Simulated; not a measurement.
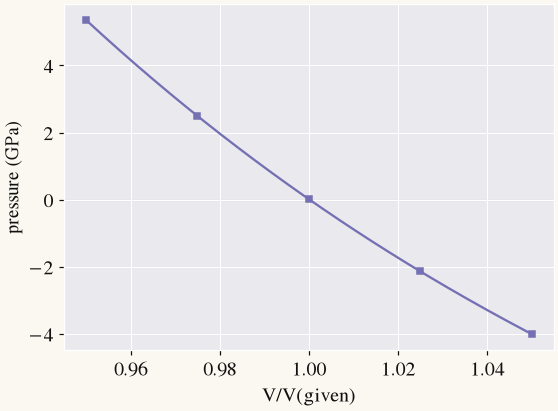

The figure shows the pressure against V/V(given) for CdO, space group F-43m (No. 216) (cell built by us, not taken from a database).

Structure:
```
CELL_PARAMETERS angstrom
0.00000 2.56708 2.56708
2.56708 0.00000 2.56708
2.56708 2.56708 0.00000
ATOMIC_POSITIONS crystal
Cd 0.00000 0.00000 0.00000
O 0.25000 0.25000 0.25000
```

Computed with an electronic-structure code: periodic Kohn-Sham DFT of a crystal at fixed atoms, scaled to the stated factor times the given cell; pressure positive in compression. Level: PBE.

```csv
setting,value
method,frozen-core PAW
relativity,scalar
k mesh,13×13×13
occupations,Fermi–Dirac
smearing width,0.05 eV
wave cutoff,420 eV
PAW set,soft_2
```

V(given) is 16.92 Å³/atom.

How does the pressure vary with V/V(given)?

It falls from 5.356 GPa at V/V(given) 0.950 to −4.008 GPa at 1.050, and changes sign near 1.000.

What does the calculation give for the volume at zero pressure from a fit of the pressures?

16.9 Å³/atom.

What does the calculation give for the bulk modulus from that fit?

92.9 GPa.

Time and hardware: 5 timed runs behind this (inputs of 2 atoms) took 3.8 to 18 s of wall time each (median 5.5 s), on one thread of Arm Neoverse V2. Launch command: `dft run input.yaml --threads 1 --pin off --max-ram 2048MiB --backend cpu --events-out ev --progress --plain --runs-dir out`. The hosts were shared, and the program was a development build.
